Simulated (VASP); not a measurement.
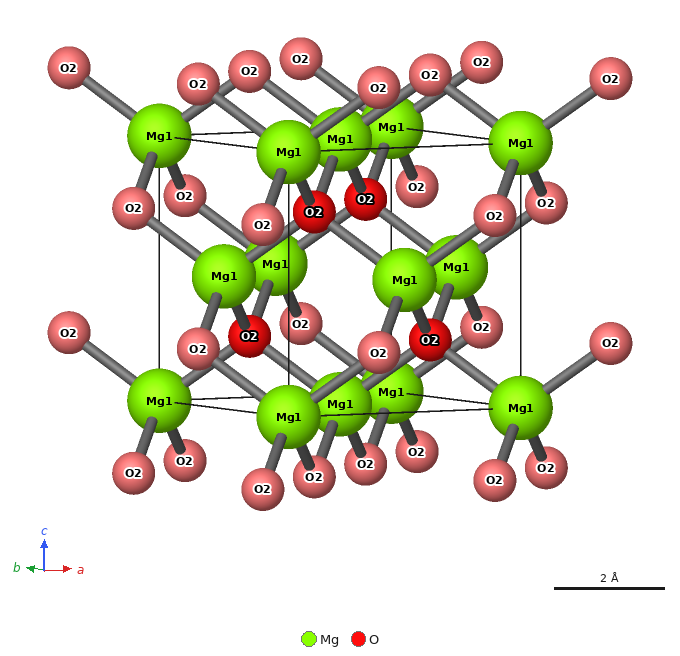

Fig. 1: The structure as given in the input (ball-and-stick view of the cell 4 times as large as that of the calculation, set on its symmetry axes, seen at an oblique angle; neighbours outside the cell are drawn fainter; atoms are numbered from 1 in the order of the input).

**Band-structure calculation, with input and output: MgO**

- system: MgO (F-43m, 2 atoms in the cell)
- method: DFT, PBE, plane waves, PAW (VASP 6.6.1)

The structure was built on a prototype by a generator. The geometry comes from this level: r2SCAN (a point of a series of strains). It belongs to a series of runs on one base structure; here: hydrostatic strain +6.0%.

OSZICAR:
```
N       E                     dE             d eps       ncg     rms          rms(c)
DAV:   1     0.196388517337E+02    0.19639E+02   -0.42091E+03  1090   0.617E+02
DAV:   2    -0.125880478164E+02   -0.32227E+02   -0.31189E+02  1189   0.133E+02
DAV:   3    -0.136783142629E+02   -0.10903E+01   -0.10894E+01  1272   0.240E+01
DAV:   4    -0.136819865330E+02   -0.36723E-02   -0.36722E-02  1148   0.161E+00
DAV:   5    -0.136820034968E+02   -0.16964E-04   -0.16964E-04  1234   0.106E-01    0.819E+00
DAV:   6    -0.116040708395E+02    0.20779E+01   -0.15303E+01  1154   0.192E+01    0.326E+00
DAV:   7    -0.115422715243E+02    0.61799E-01   -0.30276E-01  1085   0.343E+00    0.155E+00
DAV:   8    -0.115346948539E+02    0.75767E-02   -0.69618E-02  1106   0.273E+00    0.407E-01
DAV:   9    -0.115332180249E+02    0.14768E-02   -0.20514E-03  1162   0.354E-01    0.158E-01
DAV:  10    -0.115335587083E+02   -0.34068E-03   -0.72591E-04  1142   0.174E-01    0.176E-02
DAV:  11    -0.115335586299E+02    0.78404E-07   -0.40380E-05  1211   0.337E-02    0.113E-02
DAV:  12    -0.115335601425E+02   -0.15126E-05   -0.51501E-06  1127   0.150E-02    0.162E-03
DAV:  13    -0.115335600914E+02    0.51156E-07   -0.38732E-07  1196   0.290E-03
   1 F= -.11533560E+02 E0= -.11533560E+02  d E =-.129540E-11
       N       E                     dE             ncg
DAV:   1     0.372061693887E+03   -0.16147E+04      148
DAV:   2     0.223437945982E+03   -0.14862E+03      158
DAV:   3     0.218876139079E+03   -0.45618E+01      170
DAV:   4     0.218863437617E+03   -0.12701E-01      150
DAV:   5     0.218863375832E+03   -0.61785E-04      155
DAV:   6     0.218863375388E+03   -0.44410E-06      156
DAV:   7     0.218863375384E+03   -0.37498E-08      115
```

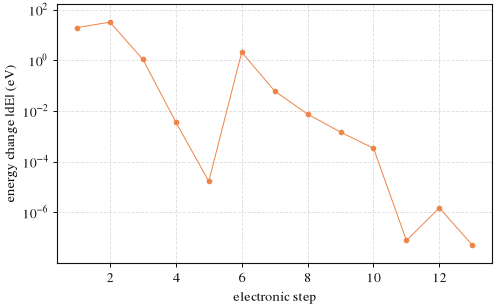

Fig. 2: Convergence of the self-consistent field: energy change |dE| against the electronic step. It takes 13 electronic steps. The density is held fixed in the first few steps, and dE rises again when its update begins.

Parts of OUTCAR:
```
k-points           NKPTS =     47   k-points in BZ     NKDIM =     47   number of bands    NBANDS=     11

   NELECT =       8.0000    total number of electrons

   dimension x,y,z NGX =    28 NGY =   28 NGZ =   28
   dimension x,y,z NGXF=    56 NGYF=   56 NGZF=   56

  energy-cutoff  :      520.00
  volume of cell :       28.29
      direct lattice vectors                 reciprocal lattice vectors
     0.000000000  2.418469601  2.418469601    -0.206742313  0.206742313  0.206742313
     2.418469601  0.000000000  2.418469601     0.206742313 -0.206742313  0.206742313
     2.418469601  2.418469601  0.000000000     0.206742313  0.206742313 -0.206742313

 k-points in reciprocal lattice and weights: KPOINTS created by Atomic Simulation Env
   0.00000000  0.00000000  0.00000000       0.001
   0.10000000  0.00000000  0.00000000       0.008
   0.20000000  0.00000000  0.00000000       0.008
   0.30000000  0.00000000  0.00000000       0.008
   0.40000000  0.00000000  0.00000000       0.008
   0.50000000  0.00000000  0.00000000       0.004
   0.10000000  0.10000000  0.00000000       0.006
   0.20000000  0.10000000  0.00000000       0.024
   0.30000000  0.10000000  0.00000000       0.024
   0.40000000  0.10000000  0.00000000       0.024
   0.50000000  0.10000000  0.00000000       0.024
  -0.40000000  0.10000000  0.00000000       0.024
  -0.30000000  0.10000000  0.00000000       0.024
  -0.20000000  0.10000000  0.00000000       0.024
  -0.10000000  0.10000000  0.00000000       0.012
   0.20000000  0.20000000  0.00000000       0.006
   0.30000000  0.20000000  0.00000000       0.024
   0.40000000  0.20000000  0.00000000       0.024
   0.50000000  0.20000000  0.00000000       0.024
  -0.40000000  0.20000000  0.00000000       0.024
  -0.30000000  0.20000000  0.00000000       0.024
  -0.20000000  0.20000000  0.00000000       0.012
   0.30000000  0.30000000  0.00000000       0.006
   0.40000000  0.30000000  0.00000000       0.024
   0.50000000  0.30000000  0.00000000       0.024
  -0.40000000  0.30000000  0.00000000       0.024
  -0.30000000  0.30000000  0.00000000       0.012
   0.40000000  0.40000000  0.00000000       0.006
   0.50000000  0.40000000  0.00000000       0.024
  -0.40000000  0.40000000  0.00000000       0.012
   0.50000000  0.50000000  0.00000000       0.003
   0.30000000  0.20000000  0.10000000       0.024
   0.40000000  0.20000000  0.10000000       0.048
   0.50000000  0.20000000  0.10000000       0.048
  -0.40000000  0.20000000  0.10000000       0.024
   0.40000000  0.30000000  0.10000000       0.024
   0.50000000  0.30000000  0.10000000       0.048
  -0.40000000  0.30000000  0.10000000       0.048
  -0.30000000  0.30000000  0.10000000       0.048
  -0.20000000  0.30000000  0.10000000       0.024
   0.50000000  0.40000000  0.10000000       0.024
  -0.40000000  0.40000000  0.10000000       0.048
  -0.30000000  0.40000000  0.10000000       0.024
  -0.40000000  0.50000000  0.10000000       0.012
  -0.40000000  0.40000000  0.20000000       0.024
  -0.30000000  0.40000000  0.20000000       0.024
  -0.30000000  0.50000000  0.20000000       0.012

 E-fermi :   0.4435

 k-point     1 :       0.0000    0.0000    0.0000
  band No.  band energies     occupation
      1     -15.4796      2.00000
      2      -0.0280      2.00000
      3      -0.0280      2.00000
      4      -0.0280      2.00000
      5       2.7055      0.00000
      6      14.9376      0.00000
      7      14.9376      0.00000
      8      14.9376      0.00000
      9      18.5020      0.00000
     10      18.5020      0.00000
     11      18.5026      0.00000

 k-point     2 :       0.1000    0.0000    0.0000
  band No.  band energies     occupation
      1     -15.4386      2.00000
      2      -0.4676      2.00000
      3      -0.0454      2.00000
      4      -0.0454      2.00000
      5       3.2395      0.00000
      6      14.1281      0.00000
      7      14.9397      0.00000
      8      14.9397      0.00000
      9      17.3270      0.00000
     10      17.3270      0.00000
     11      17.9994      0.00000

 k-point     3 :       0.2000    0.0000    0.0000
  band No.  band energies     occupation
      1     -15.3293      2.00000
      2      -1.2665      2.00000
      3      -0.0901      2.00000
      4      -0.0901      2.00000
      5       4.3184      0.00000
      6      12.5099      0.00000
      7      14.6053      0.00000
      8      14.6053      0.00000
      9      17.0668      0.00000
     10      17.0668      0.00000
     11      17.4471      0.00000

 k-point     4 :       0.3000    0.0000    0.0000
  band No.  band energies     occupation
      1     -15.1894      2.00000
      2      -1.9847      2.00000
      3      -0.1439      2.00000
      4      -0.1439      2.00000
      5       5.5051      0.00000
      6      10.8523      0.00000
      7      13.9579      0.00000
      8      13.9579      0.00000
      9      17.2375      0.00000
     10      17.7752      0.00000
     11      17.7752      0.00000

 k-point     5 :       0.4000    0.0000    0.0000
  band No.  band energies     occupation
      1     -15.0723      2.00000
      2      -2.4660      2.00000
      3      -0.1864      2.00000
      4      -0.1864      2.00000
      5       6.6728      0.00000
      6       9.3807      0.00000
      7      13.4694      0.00000
      8      13.4694      0.00000
      9      17.3357      0.00000
     10      18.7632      0.00000
     11      18.7632      0.00000

 [... the levels of 41 k-points are left out ...]

 k-point    47 :      -0.3000    0.5000    0.2000
  band No.  band energies     occupation
      1     -14.8883      2.00000
      2      -1.7196      2.00000
      3      -1.2608      2.00000
      4      -0.9136      2.00000
      5       6.9372      0.00000
      6      10.5435      0.00000
      7      11.5740      0.00000
      8      12.3448      0.00000
      9      17.0566      0.00000
     10      19.6471      0.00000
     11      21.4559      0.00000

  Total       -2.2216821     -2.2216821     -2.2216821      0.0000000      0.0000000      0.0000000
  in kB     -125.8173698   -125.8173698   -125.8173698      0.0000000      0.0000000      0.0000000
  external PRESSURE =    -125.8173698 kB  Pullay stress =       0.0000000 kB

 POSITION                                       TOTAL-FORCE (eV/Angst)
 -----------------------------------------------------------------------------------
      0.00000      0.00000      0.00000         0.000000     -0.000000      0.000000
      1.20923      1.20923      1.20923        -0.000000      0.000000     -0.000000
 -----------------------------------------------------------------------------------
    total drift:                                0.000000      0.000000      0.000000

  FREE ENERGIE OF THE ION-ELECTRON SYSTEM (eV)
  ---------------------------------------------------
  free  energy   TOTEN  =       -11.5335600914 eV

  energy  without entropy=      -11.5335600914  energy(sigma->0) =      -11.53356009
```

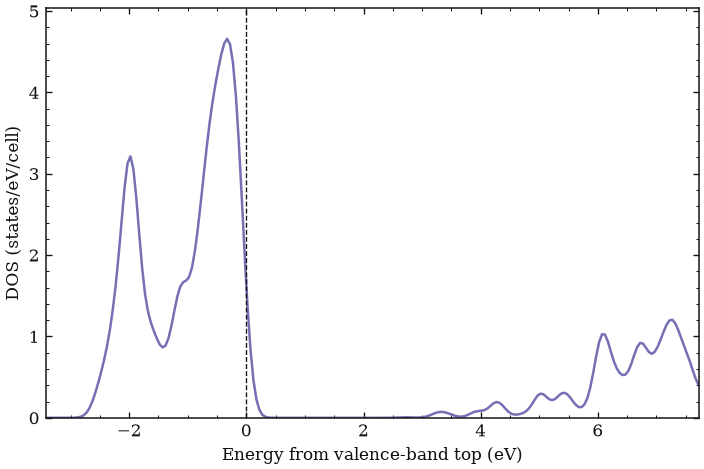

Fig. 3: Density of states (the curve is built from the levels of the k mesh with Gaussians 0.3 eV wide, which also blur the band edges), with energies from the valence-band top. There is a gap of 2.73 eV on the k-point mesh. Small ripples come from the finite k-point mesh.

The run was set up as follows.

INCAR:
```
ENCUT = 520.000000
SIGMA = 0.020000
EDIFF = 1.00e-07
GGA = PE
PREC = Accurate
IBRION = -1
ISIF = 2
ISMEAR = -1
NBANDS = 11
NELM = 120
NSW = 0
LASPH = .TRUE.
LCHARG = .TRUE.
LELF = .TRUE.
LWAVE = .FALSE.
LREAL = .FALSE.
```

KPOINTS:
```
KPOINTS created by Atomic Simulation Environment
0
Gamma
10 10 10
0 0 0
```

KPOINTS_OPT:
```
special points
6
Reciprocal
0.0000000000 0.0000000000 0.0000000000 1
-0.5000000000 -0.5000000000 0.0000000000 1
-0.3750000000 -0.3750000000 0.2500000000 1
-0.3750000000 0.0000000000 0.3750000000 1
0.0000000000 0.0000000000 0.5000000000 1
-0.5000000000 -0.2500000000 0.2500000000 1
```

POSCAR:
```
Mg O
 1.0000000000000000
     0.0000000000000000    2.4184696010000000    2.4184696010000000
     2.4184696010000000    0.0000000000000000    2.4184696010000000
     2.4184696010000000    2.4184696010000000    0.0000000000000000
 Mg  O
   1   1
Cartesian
  0.0000000000000000  0.0000000000000000  0.0000000000000000
  1.2092348005000000  1.2092348005000000  1.2092348005000000
```

Launched with:
```bash
mpirun -np 1 vasp_std
```

Summary:

```csv
quantity,value
outcome,converged
space group (tolerance 0.01 Å),F-43m (216)
electrons treated,8
free energy,−11.5336 eV
Fermi energy,0.444 eV
band gap,2.73 eV
pressure,−12.58 GPa
largest force (length of the vector),under 0.001 eV/Å
hardware,"1 CPU thread, shared host"
wall time,7.9 s
peak memory,0.17 GiB
```

The cell is under a tension of 12.6 GPa at this level, so it is not at its volume of zero pressure.

Hardware used: one MPI rank of Intel Xeon 6975P-C. The machine was shared with other jobs.
